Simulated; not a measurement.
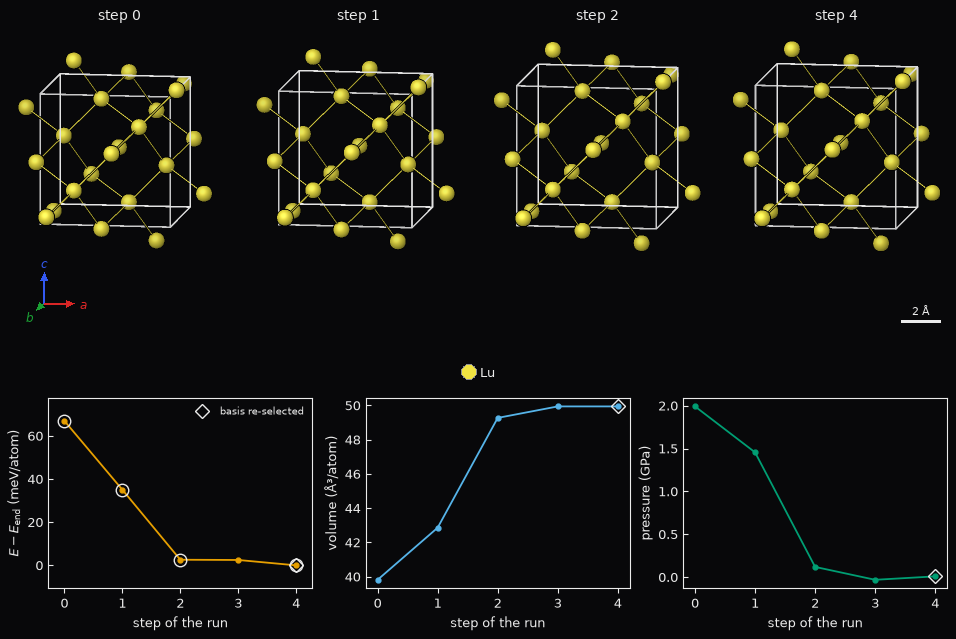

Frames of a relaxation of crystalline Lu (a generated structure, set up in Fd-3m), marked on the history of the run. The picture is a ball-and-stick view of the conventional cell (4 times the calculation's cell), seen from a free direction. Lengths and directions refer to the drawn axes.

Phase: diamond.

All numbers below come from an electronic-structure code, DFT, r2SCAN, plane waves (500 eV) with PAW, scalar-relativistic. Settings: plane-wave cutoff 500 eV; k-point mesh 8 × 8 × 8; occupations fermi dirac; smearing width 0.1 eV; no spin polarisation; cell and atoms relaxed; force threshold 0.01 eV/Å; at most 60 steps.

### What happens along the run?

The atoms keep their places relative to the cell (all moves are under 0.005 Å). The volume changes by +25.4 %, with a = b = c 6.830 → 7.365 Å (+7.8 %). Some distances before and after: Lu–Lu 2.957 → 3.189 Å. The space group stays Fd-3m (No. 227). After 3 accepted moves (4 points after the start) the energy has fallen by 67.0 meV per atom. All forces vanish by symmetry, so only the cell relaxes. The pressure goes from 1.99 to 0.01 GPa. At 1 point the geometry stayed and the basis and grid were re-selected for the new cell (energy shift of 2.5 meV per atom at most each time). Energy changes below include the shifts from bases selected anew. From step 0 to 1: volume +7.6 %, energy −31.9 meV per atom. From step 1 to 2: volume +15.0 %, energy −32.5 meV per atom. From step 2 to 4: volume +1.4 %, energy −2.6 meV per atom.

Timing: the r2SCAN relaxation behind this (2 atoms in its input) took 72 s (wall time) on one thread of Intel Xeon Platinum 8259CL (Skylake/Cascade Lake). Command: `dft run input.yaml --threads 1 --pin off --max-ram 3584MiB --backend cpu --events-out ev --progress --plain --runs-dir out`. The host was shared, so the time is rough. The program was a development build.
